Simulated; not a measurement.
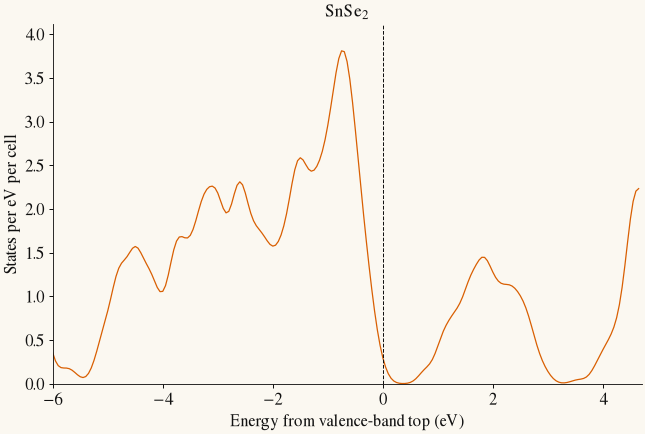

What does this figure show?

Density of states of SnSe₂, space group C2/m, 3 atoms in the cell, 1T (CdI2) bulk type, uniaxial (x) strain −4.0%. Level of theory: DFT, r2SCAN, plane waves, PAW, no spin polarisation, 12×12×4 k mesh, 500 eV cutoff. Energies are counted from the top of the valence band. The curve is built from the levels of the k mesh with Gaussians 0.3 eV wide, which also blur the band edges.

There is a gap; over the k points computed it is 0.72 eV (indirect; the smallest direct gap is 1.47 eV). Within the window shown, the tallest peak of the filled states lies 0.7 eV under the valence-band top, at about 3.8 states per eV and cell.

The r2SCAN single point behind this (3 atoms in its input) took 11 s of wall time on 4 threads (processor not recorded). The program was a development build.
